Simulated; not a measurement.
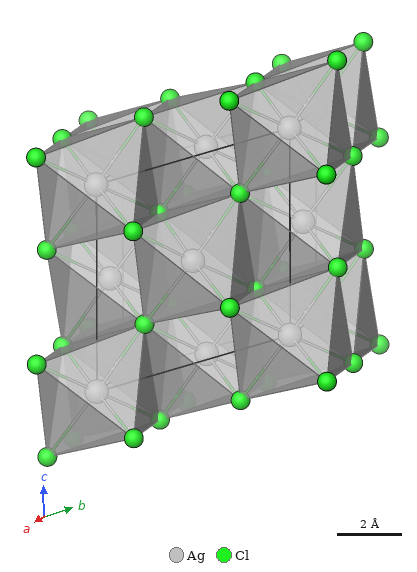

This is the input geometry for a relaxation of solid AgCl (built on the rocksalt type). A polyhedral model of the cell of the calculation, reduced to other axes, seen slightly off an axis. Lengths and directions refer to the drawn axes.

Case: shaken.

Level of theory: DFT, PBEsol, plane waves, PAW.

Input
```yaml
crystal:
  lattice:
    - [-0.0687861112, 5.4126279171, 5.3166567792]
    - [5.420325215, -0.0962318753, 5.3441025433]
    - [2.6878762032, 2.6977504363, -0.0258295334]
  atoms:
    - { symbol: Ag, position: [0.0025041708, -0.001265923, -0.0076234978] }
    - { symbol: Cl, position: [0.2576075649, 0.2434848229, 0.5011798033] }
    - { symbol: Ag, position: [0.0008529169, 0.4976926415, -0.009872077] }
    - { symbol: Cl, position: [0.2446119176, 0.7566777266, 0.4936472084] }
    - { symbol: Ag, position: [0.501485394, -0.0013250429, -0.0073989314] }
    - { symbol: Cl, position: [0.7424787252, 0.2499434033, 0.5100377743] }
    - { symbol: Ag, position: [0.5026744431, 0.5032546448, -0.0077682144] }
    - { symbol: Cl, position: [0.7532848919, 0.7404105631, 0.5102905256] }
kpoints:
  mp_grid: { grid: [6, 6, 6] }
hamiltonian:
  xc: pbesol
scf:
  occupations: { method: fermi_dirac, width: 0.05 }
relax:
  f_tol: 0.01
  cell: {}
  max_steps: 120
```

Run as
```bash
dft run input.yaml --threads 2 --pin off --max-ram 2211MiB --backend cpu --events-out ev --progress --plain --runs-dir out
```

### Predict the outcome.

Cl8 moves most relative to the cell: 0.057 Å along [−3 1 −3]. Largest moves by element: Cl 0.057 Å, Ag 0.038 Å. The volume changes by +1.9 %, with a 3.808 → 3.851 Å (+1.1 %), b 6.596 → 6.671 Å (+1.1 %), c 6.641 → 6.673 Å (+0.5 %), α 72.0° → 70.6°, β 89.2° → 90.0°, γ 89.5° → 90.0°. Among the contacts that change: Ag7–Cl8 2.613 → 2.722 Å, Ag5–Cl6 2.637 → 2.722 Å, Ag3–Cl8 2.658 → 2.723 Å, Ag5–Cl8 2.785 → 2.725 Å. Bond angles that change, for instance: Cl2–Ag7–Cl6 86.5° → 89.9°, Cl2–Ag3–Cl8 92.9° → 90.0°, Ag3–Cl8–Ag5 177.0° → 179.9°. The space group (tolerance 0.01 Å) goes from P1 (No. 1) to Fm-3m (No. 225). The energy falls by 4.4 meV per atom in 3 accepted moves (4 points after the start). The largest force component goes from 0.18 to 0.00047 eV/Å. Pressure: 1.25 GPa at the start and 0.00 GPa at the end. The SCF was repeated once at an unchanged geometry on a basis and grid sized afresh for the cell, which shifted the energy by 0.1 meV per atom at most. The run took 54 s on 2 threads of AMD EPYC 9R45 96-Core Processor (Zen 5), with other jobs on the host, peak memory 1.1 GiB.

The structure at the end:

```
CELL_PARAMETERS angstrom
-0.00346 5.44602 5.44407
5.44710 -0.00467 5.44530
2.72296 2.72303 -0.00176
ATOMIC_POSITIONS crystal
Ag 0.00066 0.99864 0.99790
Cl 0.25072 0.24880 0.49747
Ag 0.00072 0.49858 0.99770
Cl 0.25065 0.74884 0.49753
Ag 0.50072 0.99859 0.99770
Cl 0.75068 0.24841 0.49826
Ag 0.50066 0.49865 0.99789
Cl 0.75069 0.74837 0.49803
```

The end point in the same view:

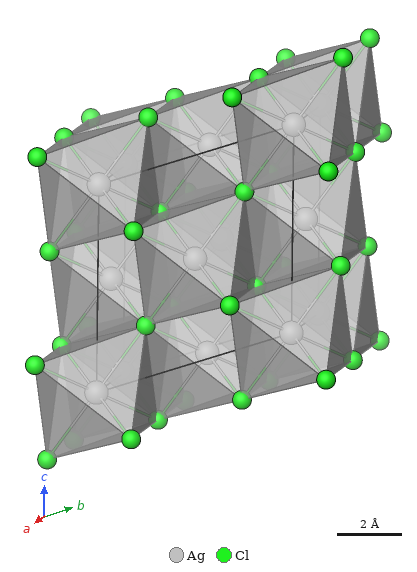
